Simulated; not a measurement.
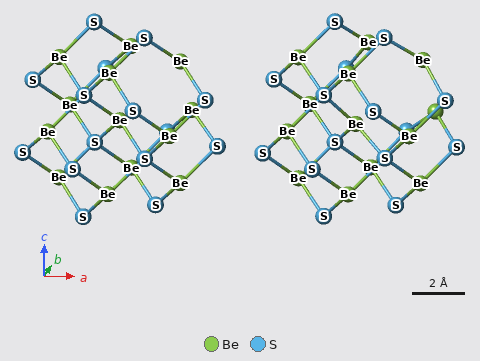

Two geometries of a defect cell of composition Be32S31 (cell charge +1), drawn at one scale. One is the start of a relaxation, the other its converged end. The picture is a ball-and-stick view of the atoms within 4.2 Å of the atom that moves most (axes of the cell of the calculation (origin shifted)), seen slightly off an axis.

Method: DFT, PBEsol, PAW, plane waves. Set-up: plane-wave cutoff 420 eV; k-point mesh 1 × 1 × 1; mesh shifted by (0.25, 0.25, 0.25); collinear spin; atoms relaxed in a fixed cell; force threshold 0.03 eV/Å; at most 80 steps.

**Which one is relaxed?**

The right one is the relaxed one. Over 3 geometry steps the energy falls by 0.872 eV per cell of the calculation. Largest force component: 0.95 eV/Å at the start, 0.018 eV/Å at the end. A Be atom moves most: 0.23 Å along [−1 −1 −1]. Largest moves by element: Be 0.23 Å, S 0.07 Å. The lattice vectors keep their values. Among the contacts that change: Be–S 2.122 → 2.037 Å, Be–S 2.038 → 2.099 Å, Be–S 2.138 → 2.083 Å, Be–S 2.069 → 2.121 Å. Among the angles between lasting bonds that change: Be–S–Be 109.9° → 103.1°, Be–S–Be 109.1° → 103.1°, S–Be–S 109.3° → 115.0°. The run took 55 s on 8 threads of Intel(R) Xeon(R) Platinum 8259CL CPU @ 2.50GHz, peak memory 2.1 GiB.

Limits of the set-up: the cell is charged, on a uniform background, and energies carry no finite-size correction.
